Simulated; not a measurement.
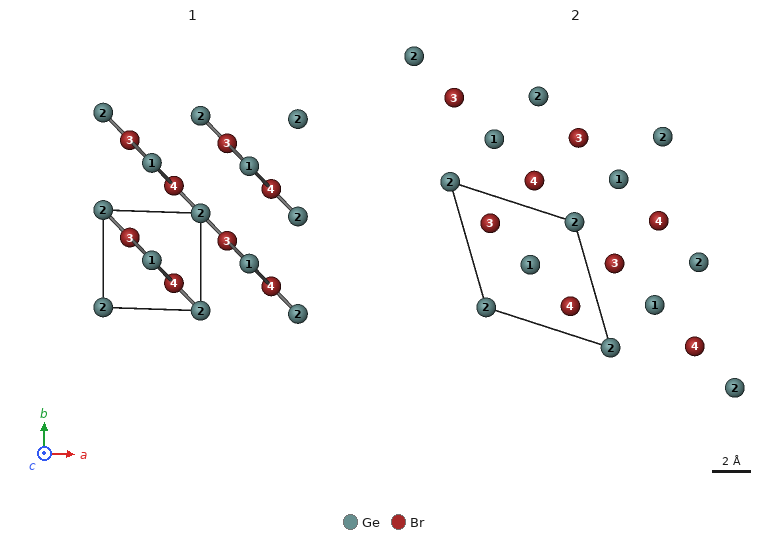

Two geometries of a crystal of GeBr2 (a generated structure, set up in Cmmm) (coarse preliminary run), drawn at one scale. One is the start of a relaxation, the other its converged end. The picture is a ball-and-stick view of the cell of the calculation, repeated 2 × 2 × 1 with one cell outlined, seen along the c axis.

Method: DFT PBE, scalar-relativistic, plane waves, PAW. (plane-wave cutoff 420 eV; k-point mesh 4 × 4 × 4; occupations gaussian; smearing width 0.1 eV; no spin polarisation; cell and atoms relaxed; force threshold 0.04 eV/Å; at most 70 steps)

**Which one is relaxed?**

Structure 2 is the relaxed one. The largest moves relative to the cell, 0.29 Å, are those of Br atoms. Ge stays in place. The volume changes by +25.5 %, with a = b 5.249 → 7.040 Å (+34.1 %), c 6.305 → 5.298 Å (−16.0 %), γ 91.9° → 123.9°. Some distances before and after: Br–Br 1.709 → 3.107 Å, Br–Br 2.064 → 3.107 Å, Br–Ge 3.153 → 2.649 Å, Br–Ge 3.586 → 4.083 Å. Near contacts open: Br–Br (1.71 → 3.11 Å), Br–Br (2.06 → 3.11 Å). The space group (tolerance 0.01 Å) goes from Cmmm (No. 65) to Pmmm (No. 47). The energy falls by 4427 meV per atom in 20 accepted moves (23 points after the start). Largest force component: 29 eV/Å at the start, 0.00012 eV/Å at the end. Pressure: 55.85 GPa at the start and 0.09 GPa at the end. At 3 points the geometry stayed and the basis and grid were re-selected for the new cell (energy shift of 98.8 meV per atom at most each time). Cost: 4.4 min on 1 thread of Intel(R) Xeon(R) Processor @ 2.70GHz, with other jobs on the host, peak memory 0.53 GiB.
